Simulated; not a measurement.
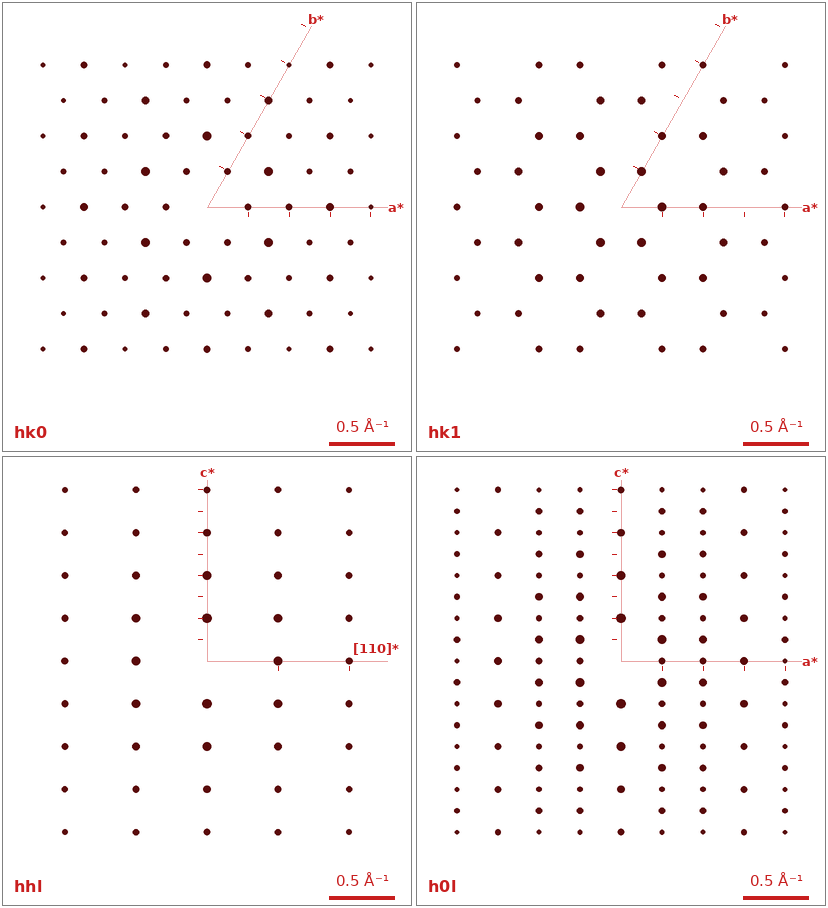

Simulated precession-type sections (X-rays; kinematic intensities, B = 0.5 Å²). The ticks mark integer indices of the conventional cell.

The compound is Bi. Structure: the input geometry of an electronic-structure calculation (not necessarily at equilibrium); the starting structure was generated, so it need not be a known form of this composition.

> What cell do the layers give?

a* = 0.318, b* = 0.318, c* = 0.166 Å⁻¹, γ* = 60°; the cell is hexagonal with a = 3.63 Å, c = 6.02 Å (hexagonal axes).

> Which reflection conditions do the layers show?

Reflections are present only under these conditions. hkl: no condition; hk0: no condition; h0l: no condition; hhl: l = 2n; 00l: l = 2n. The lattice is primitive (P). Further gaps, such as 3 0 1, 0 3 1, 3 0 3, come from atoms on special positions, not from the group's general conditions.

> Which space groups fit?

The intensities have Laue symmetry 6/mmm (the hk0 layer shows 6mm, hk1 shows 6mm). With these conditions the candidates are P6_3mc (No. 186), P-62c (No. 190), P6_3/mmc (No. 194). Diffraction geometry alone does not choose among them; the structure has P6_3/mmc.

The run behind this (2 atoms in its input) took 2.6 s (wall time) on 2 threads (processor not recorded). The program was a development build.
